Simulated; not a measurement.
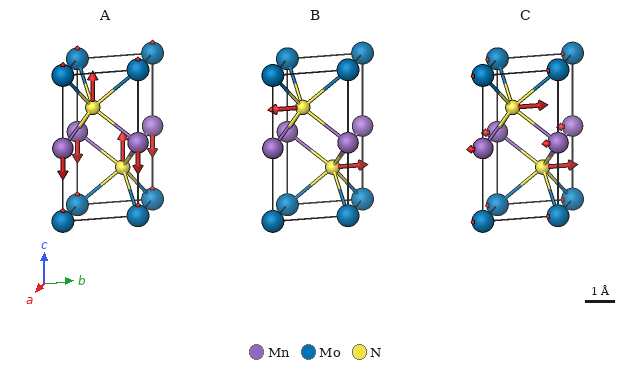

Modes of solid MnMoN₂ (a generated structure), space group P-3m1 (No. 164), at the zone centre (one member of each degenerate set). Displacements are drawn as red arrows; their common scale and sign are arbitrary. Style: ball-and-stick. Shown: the cell of the calculation, slightly off an axis. Only the shorter bonds are drawn.

Computed with DFT PBE, scalar-relativistic, plane waves, PAW.

The frequencies depend somewhat on the k-mesh and the smearing.

### Which are infrared-active and which Raman-active?

A is A₂u, infrared-active by symmetry (306 cm⁻¹). B is E_g, Raman-active by symmetry (487 cm⁻¹). C is E_u, infrared-active by symmetry (438 cm⁻¹). The crystal has a centre of inversion, so no mode is both. In a metal the free carriers screen the infrared response.

Time and hardware: the PBE phonon run behind this took 20 min of wall time on one thread of AMD EPYC 9R45 (Zen 5), with a peak memory of 1.9 GiB. The host was shared with other jobs. The program was a development build.
